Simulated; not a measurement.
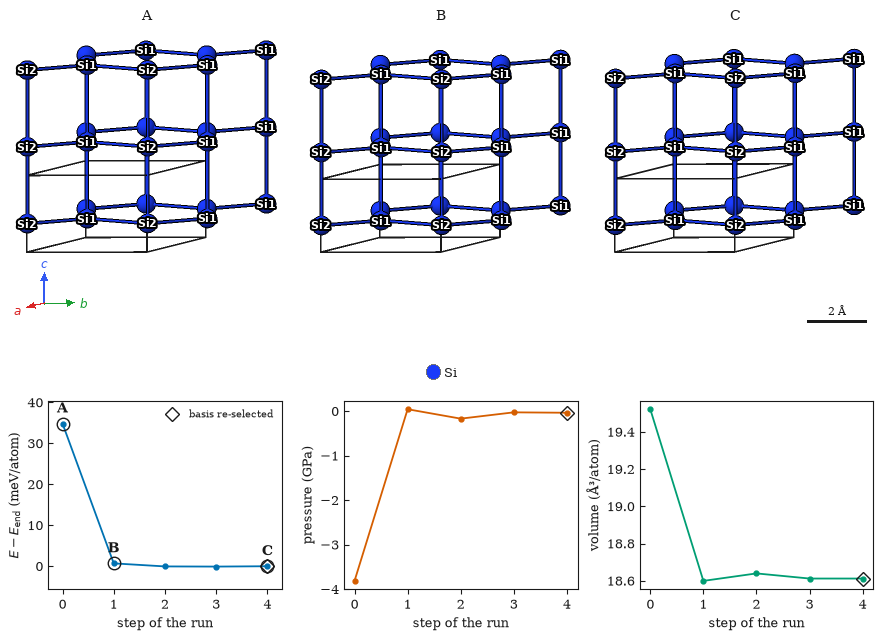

Frames of a relaxation of a crystal of Si (a generated structure, set up in P6/mmm), marked on the history of the run. A ball-and-stick model of the cell of the calculation, repeated 2 × 2 × 3 with one cell outlined, seen from a free direction.

The run lets cell and atoms move.

Method: Kohn-Sham DFT of a periodic cell, PBEsol0, built-in PAW.

Input file:
```yaml
crystal:
  lattice:
    - [4.12095, 0.0, 0.0]
    - [-2.06047, 3.56885, 0.0]
    - [0.0, 0.0, 2.65479]
  atoms:
    - { symbol: Si, position: [0.33333, 0.66667, 0.5] }
    - { symbol: Si, position: [0.66667, 0.33333, 0.5] }
hamiltonian:
  xc: { exchange: pbesol, correlation: pbesol, exx: { coeff: 0.25 } }
  pseudopotentials: { kind: paw }
kpoints:
  mp_grid: { grid: [4, 4, 5] }
scf:
  occupations: { method: fermi_dirac, width: 0.05 }
output:
  forces: true
  stress: true
  eigenvalues: true
relax:
  f_tol: 0.01
  max_steps: 40
  cell: { stress_tol: 0.05 }
```

Command:
```bash
dft run input.yaml --threads 2 --pin off --max-ram 5632MiB --backend cpu --events-out ev --progress --plain --runs-dir out
```

What happens along the run?

Answer. Over 3 accepted moves (4 points after the start) the energy falls by 34.9 meV per atom. All forces vanish by symmetry, so only the cell relaxes. Pressure: −3.81 GPa at the start and −0.03 GPa at the end. At 1 point the geometry stayed and the basis and grid were re-selected for the new cell (energy shift of 0.1 meV per atom at most each time). The atoms keep their places relative to the cell (all moves are under 0.005 Å). The drawn cell changes as follows: a = b 4.121 → 4.115 Å (−0.1 %), c 2.655 → 2.539 Å (−4.4 %); the volume changes by −4.7 %. Some distances before and after: Si1–Si1 2.655 → 2.539 Å. The space group stays P6/mmm (No. 191). From step 0 to 1: volume −4.7 %, energy −34.2 meV per atom. From step 1 to 4: energy −0.7 meV per atom.

Limits of the set-up: the k-point mesh is coarse for a cell with partly filled bands.

Cost: a run of the PBEsol0 cell relaxation behind this (2 atoms in its input) took 17 s on 2 threads of Arm Neoverse V1, with a peak memory of 0.47 GiB. The host was shared with other jobs. The program was a development build.
